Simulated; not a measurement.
# Run report: Al3GaN4, geometry relaxation (part 2 of 2)

Al3GaN4 (8 atoms in the cell); DFT PBEsol, scalar-relativistic, plane waves, PAW, no spin polarisation; cutoff 420 eV, 8×6×4 k-mesh, Gaussian smearing of 0.02 eV. The structure was built on a prototype by a generator; it need not be a known phase.

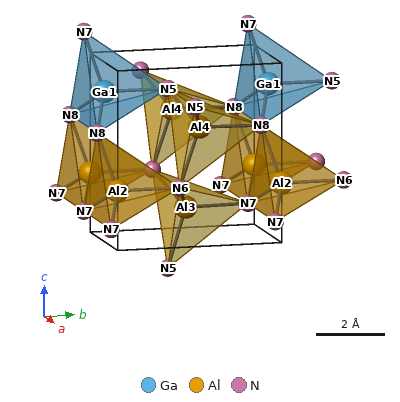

The geometry at step 3 of the log (polyhedral view of the cell of the calculation, seen slightly off an axis; polyhedra are completed across the faces of the cell; atoms are numbered from 1 in the order of the input).

Output, continued
```
  k-point 0: bands = ["-7.6583", "-6.3160", "-6.2665", "-5.3188", "-5.2150", "-5.1261", "-5.0431", "-4.3708", "-4.0367", "1.3330", "1.9942", "3.2825", "4.1195", "5.4420", "5.7707", "6.7513", "6.7860", "6.9287", "7.5828", "7.6595", "7.6704", "11.1479", "13.0975", "13.5335", "13.6372", "15.2422", "17.5183", "17.8883", "18.1434"]
  k-point 1: bands = ["-7.4757", "-6.4978", "-6.2024", "-5.5140", "-5.2153", "-5.1282", "-5.0432", "-4.4332", "-3.9977", "1.5874", "2.5327", "3.3406", "3.8603", "5.5990", "5.8854", "6.4091", "6.5244", "6.6968", "6.9991", "7.5695", "7.5854", "12.0224", "13.4317", "13.9097", "14.3073", "15.2238", "17.0353", "17.3731", "17.7847"]
  k-point 2: bands = ["-7.0774", "-6.8975", "-6.1679", "-5.6669", "-5.2155", "-5.1327", "-5.0433", "-4.4135", "-4.0466", "2.1425", "2.4519", "3.8910", "4.2274", "4.9596", "5.3792", "5.9511", "6.0990", "7.1011", "7.1218", "7.2685", "7.4636", "13.1481", "13.4230", "14.6047", "15.0102", "15.4340", "15.7688", "16.7928", "17.5625"]
  k-point 69: bands = ["-6.4613", "-5.9999", "-5.8137", "-5.2233", "-5.1217", "-5.0786", "-4.5615", "-4.3957", "-3.8596", "1.2130", "1.9448", "2.0008", "2.1544", "6.0420", "6.0473", "6.0696", "6.0757", "6.1505", "6.2380", "6.2594", "6.4807", "12.3310", "12.7452", "12.7900", "12.8216", "15.4320", "16.5732", "16.6143", "17.1126"]
--- Relaxed structure (3 steps of the walk, 3 accepted, 1 SCFs on fresh bases) ---
  F+E_penalty+E_count = -6840.68763720 eV   max|allowed force component| = 2.065e-3 eV/Å   (the final SCF, on the basis selected at the relaxed cell)
  cell:  # Å, volume = 85.5369 Å³
    - [1.5651470919818553, 2.710914284659813, -1.4850707266855823e-11]
    - [-0.0013572223667122254, 0.0007835927263930685, 5.043674039696153]
    - [4.69193537067743, -2.708890149252411, -0.0016961767875593307]
  atoms:
    - { symbol: Ga, position: [0.5, 0.0010663870634068549, 0.8338022518285341] }
    - { symbol: Al, position: [1.011501007252912e-16, 0.00016762098956509046, 0.3326351328395317] }
    - { symbol: Al, position: [0.49999999999999994, 0.4993398846353083, 0.1683382127014143] }
    - { symbol: Al, position: [1.0, 0.49953450261511506, 0.6651790222314029] }
    - { symbol: N, position: [0.4999999999999999, 0.38930906856955266, 0.8336871976933188] }
    - { symbol: N, position: [-3.646056942592748e-17, 0.3779768528651909, 0.3328545260118586] }
    - { symbol: N, position: [0.49999999999999994, 0.8772450761508862, 0.17369627171676855] }
    - { symbol: N, position: [1.0000000000000002, 0.8753606071109744, 0.6598073848771713] }
```

Trajectory as extended XYZ (Å, eV, eV/Å), 4 frames, from step=1 to step=4
```
8
Lattice="1.5652 2.7110 0.0000 -0.0013 0.0008 5.0434 4.6918 -2.7088 -0.0016" Properties=species:S:1:pos:R:3:forces:R:3 step=1 energy=-6840.68760 pressure_GPa=0.02
Ga    4.6946   -0.9031    0.0053   -0.0013   0.0007  -0.0254
Al    1.5608   -0.9011    0.0002   -0.0027   0.0015  -0.0030
Al    1.5719    0.8998    2.5186   -0.0038   0.0022  -0.0144
Al    4.6853    0.9096    2.5189    0.0039  -0.0023  -0.0172
N     4.6935   -0.9025    1.9612    0.0007  -0.0004   0.0207
N     1.5612   -0.9014    1.9054   -0.0010   0.0006   0.0068
N     1.5964    0.8856    4.4234   -0.0013   0.0007   0.0145
N     4.6597    0.9244    4.4130    0.0054  -0.0031   0.0180
8
Lattice="1.5652 2.7109 0.0000 -0.0013 0.0008 5.0434 4.6921 -2.7090 -0.0016" Properties=species:S:1:pos:R:3:forces:R:3 step=2 energy=-6840.68761 pressure_GPa=0.01
Ga    4.6948   -0.9033    0.0048   -0.0005   0.0003  -0.0169
Al    1.5609   -0.9012    0.0003   -0.0022   0.0013  -0.0033
Al    1.5718    0.8998    2.5186   -0.0019   0.0011  -0.0107
Al    4.6855    0.9094    2.5187    0.0022  -0.0013  -0.0128
N     4.6938   -0.9027    1.9613    0.0003  -0.0002   0.0158
N     1.5613   -0.9014    1.9056   -0.0005   0.0003   0.0045
N     1.5965    0.8856    4.4237   -0.0011   0.0006   0.0103
N     4.6599    0.9242    4.4131    0.0037  -0.0021   0.0133
8
Lattice="1.5651 2.7109 0.0000 -0.0014 0.0008 5.0437 4.6919 -2.7089 -0.0017" Properties=species:S:1:pos:R:3:forces:R:3 step=3 energy=-6840.68763 pressure_GPa=0.01
Ga    4.6947   -0.9032    0.0040   -0.0017   0.0010   0.0005
Al    1.5607   -0.9011    0.0003    0.0008  -0.0005  -0.0005
Al    1.5717    0.8998    2.5182   -0.0004   0.0002   0.0010
Al    4.6854    0.9094    2.5184    0.0012  -0.0007   0.0009
N     4.6937   -0.9026    1.9621   -0.0007   0.0004  -0.0020
N     1.5612   -0.9014    1.9058   -0.0007   0.0004   0.0013
N     1.5964    0.8856    4.4242    0.0011  -0.0007   0.0000
N     4.6597    0.9243    4.4139    0.0003  -0.0002  -0.0010
8
Lattice="1.5651 2.7109 0.0000 -0.0014 0.0008 5.0437 4.6919 -2.7089 -0.0017" Properties=species:S:1:pos:R:3:forces:R:3 step=4 energy=-6840.68764 pressure_GPa=0.01
Ga    4.6947   -0.9032    0.0040   -0.0016   0.0009   0.0004
Al    1.5607   -0.9011    0.0003    0.0008  -0.0005  -0.0005
Al    1.5717    0.8998    2.5182   -0.0004   0.0002   0.0010
Al    4.6854    0.9094    2.5184    0.0012  -0.0007   0.0009
N     4.6937   -0.9026    1.9621   -0.0007   0.0004  -0.0021
N     1.5612   -0.9014    1.9058   -0.0007   0.0004   0.0013
N     1.5964    0.8856    4.4242    0.0011  -0.0007   0.0000
N     4.6597    0.9243    4.4139    0.0004  -0.0002  -0.0011
```

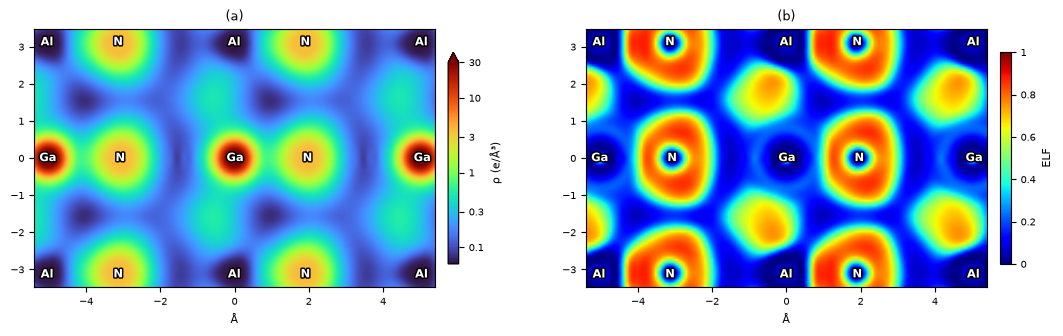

(a) valence pseudo-density; (b) electron localisation function on the (011̄) plane of the conventional cell. The section cuts through Ga, Al and N sites. Al–N (1.91 Å): ρ at the midpoint is about 0.67 e/Å³; the ELF is about 0.85 at the midpoint. Ga–N (1.96 Å): ρ at the midpoint is about 0.75 e/Å³; the ELF is about 0.45 at the midpoint. Away from the nuclei the density in this plane falls to 0.07 e/Å³ at its lowest. The fields are those of the smooth PAW valence density.

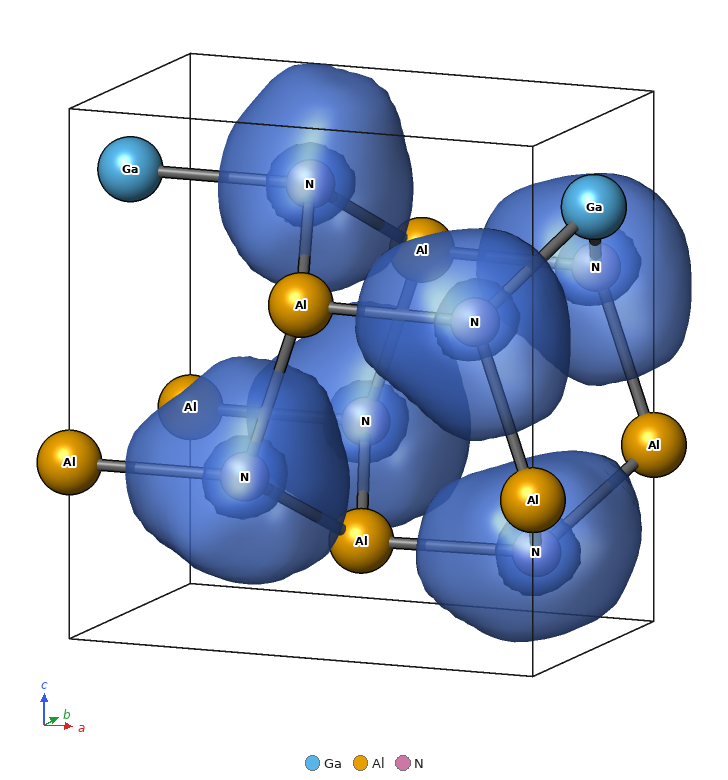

Isosurface of the electron localisation function at 0.65 (blue), seen slightly off an axis. Only the valence region is drawn (cores and ρ < 0.01 e/Å³ removed). Sticks mark near contacts. The outline is the cell set on symmetry axes. Ga–N (1.93 Å): the ELF is about 0.45 at the midpoint.

This output came from the following input.

The input
```yaml
crystal:
  lattice:
    - [1.5651986396, 2.7110035678, 0.0]
    - [-0.0013199572, 0.0007620777, 5.0433527174]
    - [4.6918424103, -2.7088364786, -0.0016498803]
  atoms:
    - { symbol: Ga, position: [0.5, 0.0013205925, 0.8337874399] }
    - { symbol: Al, position: [0.0, 0.0001477124, 0.3326691133] }
    - { symbol: Al, position: [0.5, 0.499449086, 0.1683651294] }
    - { symbol: Al, position: [1.0, 0.4996733859, 0.6651533612] }
    - { symbol: "N", position: [0.5, 0.3891440846, 0.8336653286] }
    - { symbol: "N", position: [0.0, 0.3779121478, 0.3328547173] }
    - { symbol: "N", position: [0.5, 0.8771329604, 0.1737030006] }
    - { symbol: "N", position: [1.0, 0.8752200304, 0.6598019096] }
basis:
  ecutwfc: 420
kpoints:
  mp_grid: { grid: [8, 6, 4] }
hamiltonian:
  xc: pbesol
scf:
  occupations: { method: gaussian, width: 0.02 }
output:
  forces: true
  stress: true
  eigenvalues: true
  write_density: true
  write_potential: true
  elf: true
  volumetric_format: npy
relax:
  adjacent_minimum: "off"
  f_tol: 0.005
  max_steps: 80
  cell: { stress_tol: 0.05 }
```

Launched with:
```bash
dft run input.yaml --threads 2 --pin off --max-ram 5120MiB --backend cpu --events-out ev --progress --plain --runs-dir out
```

Results in brief

```json
{"quantity": "outcome", "value": "converged"}
{"quantity": "space group (tolerance 0.01 Å)", "value": "Pm (6)"}
{"quantity": "electrons treated", "value": "42"}
{"quantity": "free energy", "value": "−6840.6876 eV"}
{"quantity": "Fermi energy", "value": "9.409 eV"}
{"quantity": "gap on the k-point mesh", "value": "3.48 eV"}
{"quantity": "pressure", "value": "0.01 GPa"}
{"quantity": "final volume", "value": "85.54 Å³"}
{"quantity": "largest force (length of the vector) at the end", "value": "0.002 eV/Å"}
{"quantity": "final cell", "value": "a = 3.130 Å, b = 5.044 Å, c = 5.418 Å, α = 90.04°, β = 90.00°, γ = 90.00°"}
{"quantity": "hardware", "value": "2 threads of Intel Xeon @ 2.50GHz (Skylake/Cascade Lake), 189 GiB of memory available, shared host"}
{"quantity": "wall time", "value": "66 s (CPU time 2 min)"}
{"quantity": "peak memory", "value": "0.47 GiB"}
```
